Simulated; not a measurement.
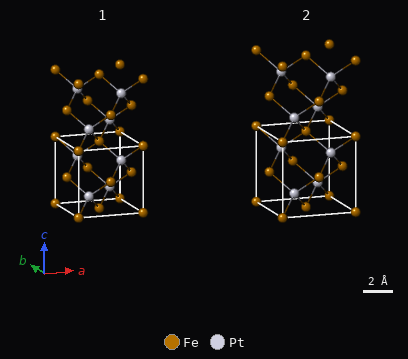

Two geometries of solid FePt (built on the zinc blende type) (coarse preliminary run), drawn at one scale. One is the start of a relaxation, the other its converged end. A ball-and-stick model of the conventional cell (4 times the calculation's cell), repeated 1 × 1 × 2 with one cell outlined, seen slightly off an axis. Lengths and directions refer to the drawn axes.

All numbers below come from DFT r2SCAN, scalar-relativistic, plane waves, PAW. (plane-wave cutoff 500 eV; k-point mesh 6 × 6 × 6; occupations gaussian; smearing width 0.1 eV; collinear spin; cell and atoms relaxed; force threshold 0.04 eV/Å; at most 70 steps)

Q: Which one is relaxed?

A: Structure 2 is the relaxed one. Case: zinc blende type (F-43m, No. 216). After 5 accepted moves (6 points after the start) the energy has fallen by 1159 meV per atom. All forces vanish by symmetry, so only the cell relaxes. The pressure goes from 57.40 to 0.04 GPa. The SCF was repeated once at an unchanged geometry on a basis and grid sized afresh for the cell, which shifted the energy by 6.2 meV per atom at most. No atom moves by more than 0.005 Å relative to the cell. The drawn cell changes as follows: a = b = c 4.901 → 5.547 Å (+13.2 %); the volume changes by +45.0 %. Some distances before and after: Fe–Pt 2.122 → 2.402 Å. The space group stays F-43m (No. 216). The run may lie on a higher electronic state than the lowest, so the end point isn't shown to be the ground-state structure. The run took 2.5 min on 1 thread of Arm Neoverse V1, on a shared host, peak memory 0.47 GiB.
